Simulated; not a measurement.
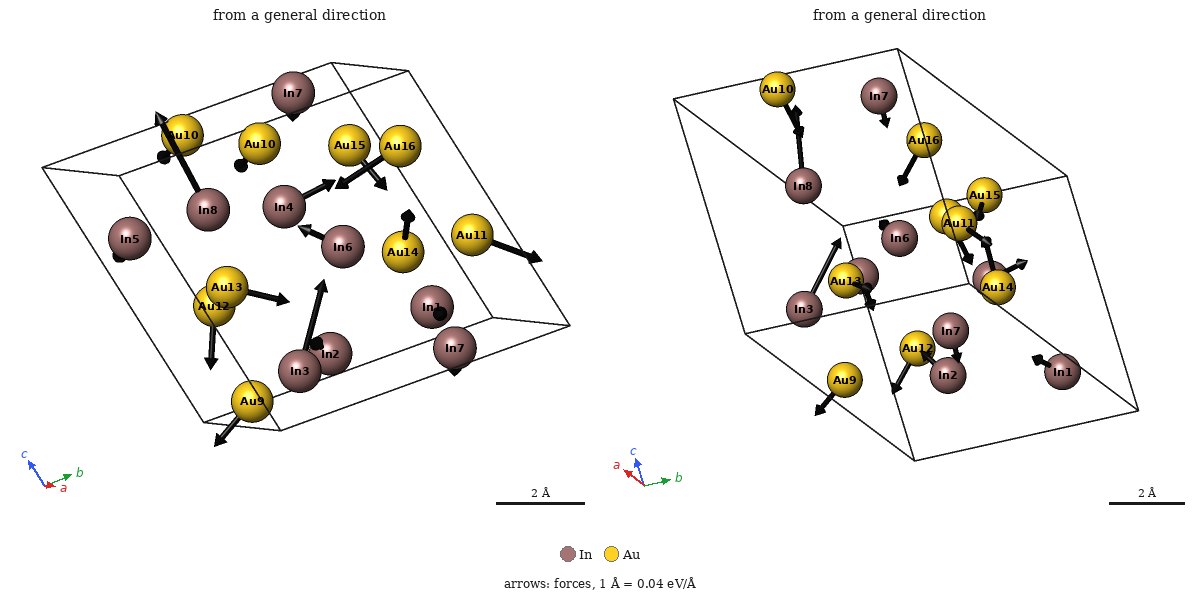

An orthographic spheres-only view of the structure, from two general directions. The simulation cell is drawn as a box. The arrows are the computed forces on the atoms.

System: InAu. All computed values are from DFT PBE, scalar-relativistic, plane waves, PAW. Settings: plane waves to 420 eV, k-grid 5×5×5, Gaussian smearing of 0.1 eV, no spin polarisation.

**Is the structure at a minimum of the energy?**

No. The atoms still feel forces of up to about 0.087 eV/Å, above a usual threshold of 0.01 to 0.03 eV/Å.

**Which atom carries the strongest force?**

In8, about 0.087 eV/Å.

Origin of the cell: a structure type filled with these elements by a generator (whether the compound takes this form wasn't checked). Earlier steps of the study, as a rule a relaxation of our own, may have changed the cell and positions, so they can lie some per cent off the listed ones. It went into a calculation with the program.

Cost: the PBE single point behind this (16 atoms in its input) needed 60 s on 4 threads of Intel Xeon 6975P-C (Granite Rapids), with a peak memory of 2.8 GiB. The host was shared, so the time is rough. The program was a development build.
